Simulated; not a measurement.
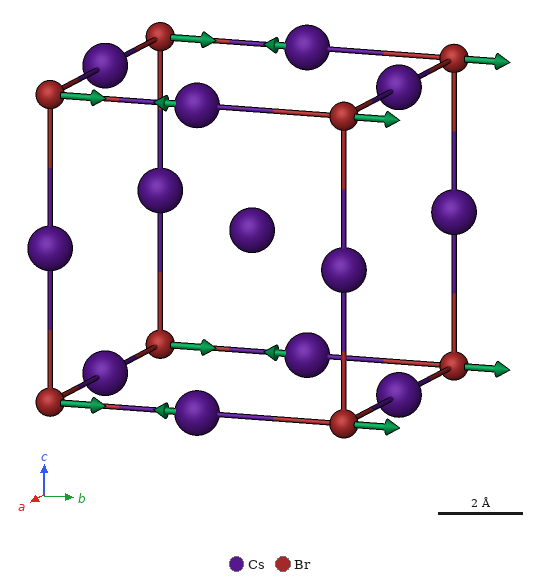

One vibrational mode of crystalline Cs4Br (a generated structure) at the zone centre. Displacements are drawn as green arrows; their common scale and sign are arbitrary. Style: ball-and-stick. Shown: the cell of the calculation, slightly off an axis.

The calculation used DFT PBE, scalar-relativistic, plane waves, PAW. (plane-wave cutoff 420 eV; k-point mesh 6 × 6 × 6; occupations fermi dirac; smearing width 0.15 eV; no spin polarisation)

The frequencies depend somewhat on the k-mesh and the smearing.

What mode is this, and where does it lie in the spectrum?

Answer. This is the T₁u mode (triply degenerate; one member of the set is drawn) at 48 cm⁻¹, the highest optical level, infrared-active by symmetry. The Cs (1b) atoms hardly move; it stretches short Br–Cs bonds (3.78 Å); the kinetic energy is shared as Br 63 %, Cs 37 %. In this calculation the crystal has no gap, so free carriers would screen its infrared response.

The PBE phonon run behind this took 7.9 min of wall time on one thread of Intel Xeon 6975P-C (Granite Rapids), with a peak memory of 2.8 GiB. The host was shared with other jobs. The program was a development build.
